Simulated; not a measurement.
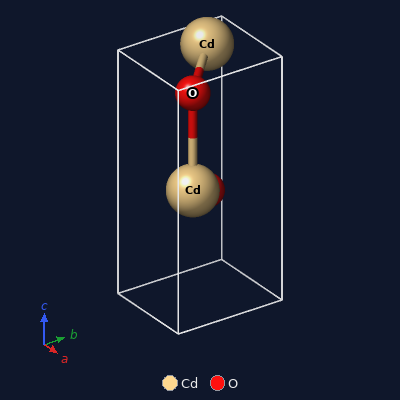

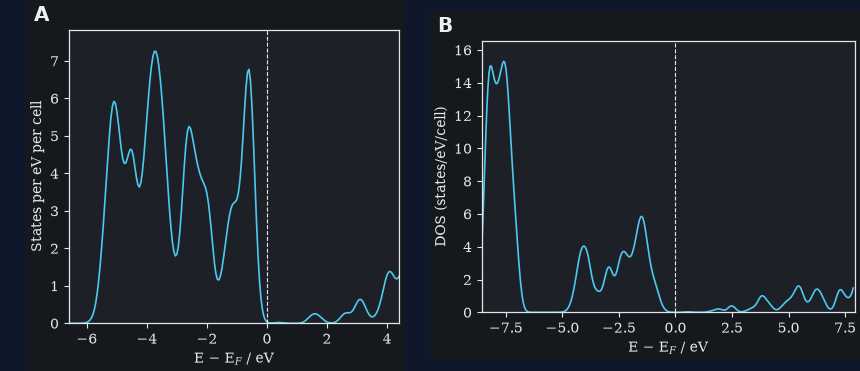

The first picture shows a structure, the second two computed total densities of states of different materials (energies from the Fermi level, put mid-gap where there is a gap; curves built from the levels of the k mesh are broadened by Gaussians of 0.3 to 0.4 eV). The structure was calculated with DFT, HSE06, plane waves, PAW, no spin polarisation.

Which plot belongs to the structure shown?

Answer. B. The structure is CdO, space group P6_3mc (No. 186), 4 atoms in the cell, wurtzite type, uniaxial (z) strain −1.5%, and the calculation gives a gap of 1.1 eV. The other plot: A is HgF₂, space group Fm-3m (No. 225), 3 atoms in the cell, fluorite type (PBEsol, gap 0.8 eV).

Wall-clock times: PBEsol single point (3 atoms), 1.2 s on 4 threads; HSE06 single point (4 atoms), 6 min on 2 threads. The processor wasn't recorded. Each time covers all that its run computed. The program was a development build.
